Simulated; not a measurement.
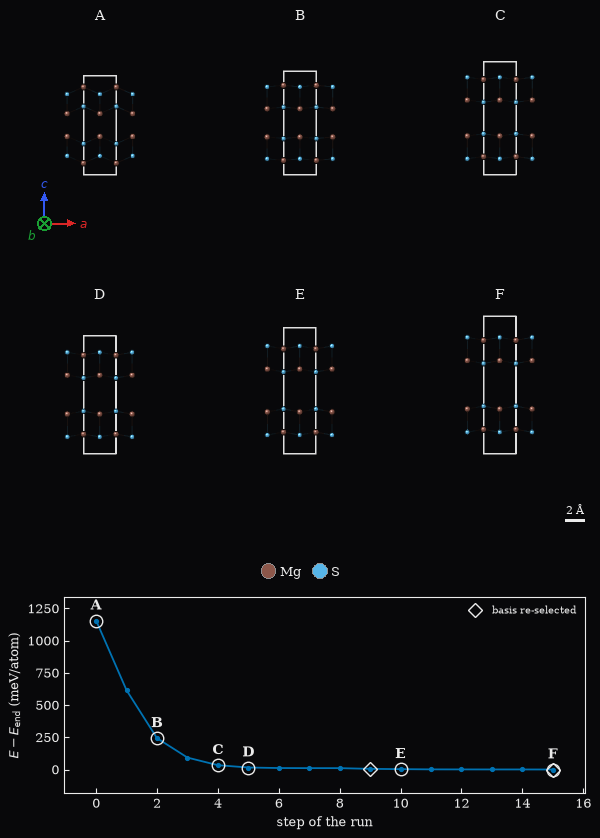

Frames of a relaxation of a crystal of MgS (built on the HgF-139 type type), marked on the history of the run. Style: ball-and-stick. Shown: the conventional cell (2 times the calculation's cell), along the b axis. Lengths and directions refer to the drawn axes.

Method: DFT, PBEsol, plane waves, PAW.

The input:
```yaml
crystal:
  lattice:
    - [-1.80204007, 1.80204007, 5.43992549]
    - [1.80204007, -1.80204007, 5.43992549]
    - [1.80204007, 1.80204007, -5.43992549]
  atoms:
    - { symbol: Mg, position: [0.88451596, 0.88451596, 0.0] }
    - { symbol: Mg, position: [0.11548404, 0.11548404, 0.0] }
    - { symbol: S, position: [0.6881518, 0.6881518, 0.0] }
    - { symbol: S, position: [0.3118482, 0.3118482, 0.0] }
kpoints:
  mp_grid: { grid: [8, 8, 8] }
hamiltonian:
  xc: pbesol
scf:
  occupations: { method: fermi_dirac, width: 0.03 }
relax:
  f_tol: 0.01
  cell: {}
  max_steps: 120
```

Command:
```bash
dft run input.yaml --threads 2 --pin off --max-ram 20275MiB --backend cpu --events-out ev --progress --plain --runs-dir out
```

**Describe the path.**

The largest moves relative to the cell, 0.92 Å, are those of Mg1 and Mg2. Mg2 goes along +c. Largest moves by element: Mg 0.92 Å, S 0.50 Å. The drawn cell changes as follows: a = b 3.604 → 3.560 Å (−1.2 %), c 10.880 → 15.120 Å (+39.0 %); the volume changes by +35.6 %. Some distances before and after: Mg1–Mg2 2.513 → 5.330 Å, S3–S4 2.882 → 3.815 Å, Mg1–S3 2.136 → 2.548 Å, Mg1–S4 2.668 → 2.538 Å. Bond angles that change, for instance: S3–Mg2–S4 72.8° → 97.2°, Mg1–S3–Mg2 107.2° → 82.8°, S3–Mg2–S3 145.5° → 165.6°. The space group stays I4/mmm (No. 139). The energy falls by 1156 meV per atom in 13 accepted moves (15 points after the start). Largest force component: 5.7 eV/Å at the start, 0.0061 eV/Å at the end. The pressure goes from 15.55 to −0.01 GPa. The SCF was repeated twice at an unchanged geometry on a basis and grid sized afresh for the cell, which shifted the energy by 5.6 meV per atom at most. From step 0 to 2: S atoms move most (0.41 Å), volume +4.9 %, energy −913 meV per atom. From step 2 to 4: Mg atoms move most (0.28 Å), volume +7.2 %, energy −210 meV per atom. From step 4 to 5: Mg atoms move most (0.08 Å), volume +3.6 %, energy −17.9 meV per atom. From step 5 to 10: S atoms move most (0.08 Å), volume +6.6 %, energy −12.7 meV per atom. From step 10 to 15: S atoms move most (0.13 Å), volume +9.3 %, energy −2.8 meV per atom.

| step | E − E(0), meV/atom | largest force component, eV/Å | pressure, GPa | volume, Å³/atom | note |
| --- | --- | --- | --- | --- | --- |
| 0 | 0.00 | 5.7281 | 15.55 | 17.665 |  |
| 1 | -541.11 | 3.5078 | 6.59 | 18.283 |  |
| 2 | -913.01 | 1.4790 | 3.71 | 18.524 |  |
| 3 | -1063.57 | 0.5991 | 2.19 | 19.167 |  |
| 4 | -1122.55 | 0.1502 | 1.07 | 19.855 |  |
| 5 | -1140.48 | 0.0642 | 0.65 | 20.576 |  |
| 6 | -1144.62 | 0.0612 | 0.34 | 21.112 |  |
| 7 | -1145.38 | 0.0115 | -0.03 | 21.436 |  |
| 8 | -1145.39 | 0.0020 | 0.01 | 21.420 |  |
| 9 | -1150.99 | 0.0032 | 0.36 | 21.420 | same geometry, new basis |
| 10 | -1153.20 | 0.0117 | 0.29 | 21.929 |  |
| 11 | -1154.95 | 0.0306 | 0.02 | 22.811 |  |
| 12 | -1155.30 | 0.0145 | 0.02 | 23.130 |  |
| 13 | -1155.57 | 0.0101 | 0.07 | 23.796 |  |
| 14 | -1155.58 | 0.0057 | -0.04 | 23.960 |  |
| 15 | -1155.97 | 0.0061 | -0.01 | 23.960 | same geometry, new basis |

The PBEsol relaxation behind this (4 atoms in its input) took 20 s on 2 threads of AMD EPYC 7R13 (Zen 3), with a peak memory of 0.62 GiB. The host was shared, so the time is rough. The program was a development build.
